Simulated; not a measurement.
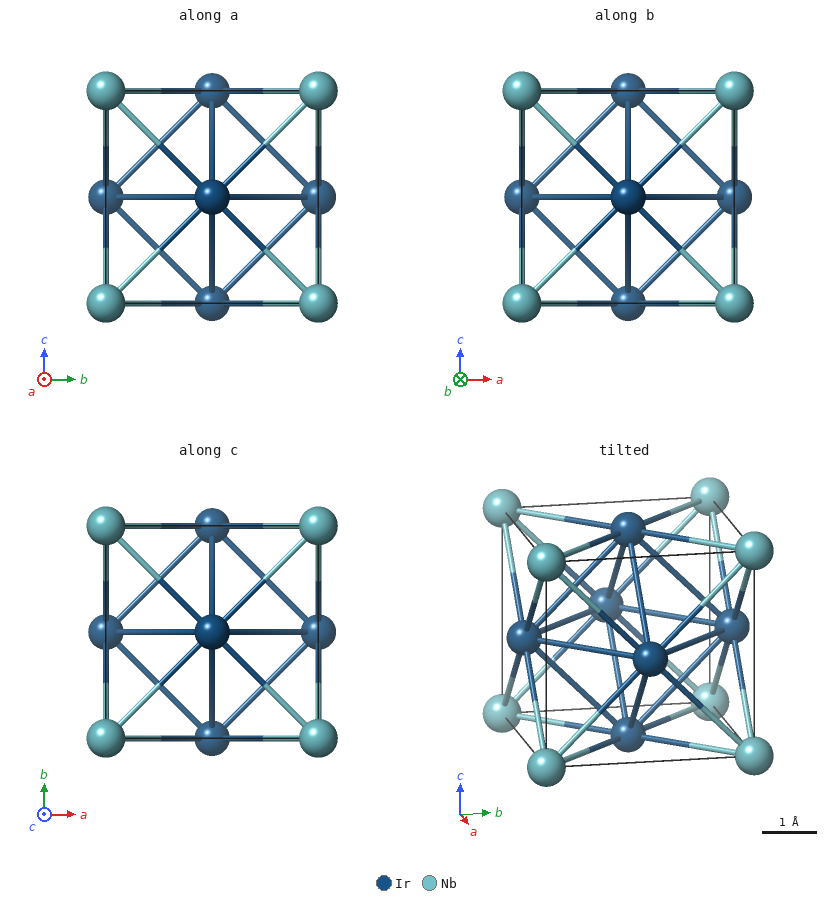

Drawn in the ball-and-stick manner and seen along the a axis, along the b axis, along the c axis and slightly off an axis. One conventional unit cell is framed, with atoms on its boundary repeated.

Lattice parameters: a = 3.9396 Å, b = 3.9396 Å, c = 3.9396 Å, α = 90.000°, β = 90.000°, γ = 90.000°.

Record the structure as a CIF in P1 with every atom of the cell.

```cif
data_structure
_symmetry_space_group_name_H-M 'P 1'
_symmetry_Int_Tables_number 1
_cell_length_a 3.9396
_cell_length_b 3.9396
_cell_length_c 3.9396
_cell_angle_alpha 90.000
_cell_angle_beta 90.000
_cell_angle_gamma 90.000
_cell_volume 61.15
loop_
_atom_site_label
_atom_site_type_symbol
_atom_site_fract_x
_atom_site_fract_y
_atom_site_fract_z
_atom_site_occupancy
Ir1 Ir 0.0000 0.5000 0.5000 1
Ir2 Ir 0.5000 0.0000 0.5000 1
Ir3 Ir 0.5000 0.5000 0.0000 1
Nb1 Nb 0.0000 0.0000 0.0000 1
```

Where the cell comes from: a generated cell, made by putting these elements into a known structure type (the compound may or may not exist in this form). No relaxation was applied. A calculation with the program used it as input.

At this level of theory the cell isn't at rest (stretched, at -4 GPa), so its distances can differ from those at equilibrium, the more so the softer the solid.

Timing: the run behind this (4 atoms in its input) took 26 s of wall time on one thread (processor not recorded). The program was a development build.
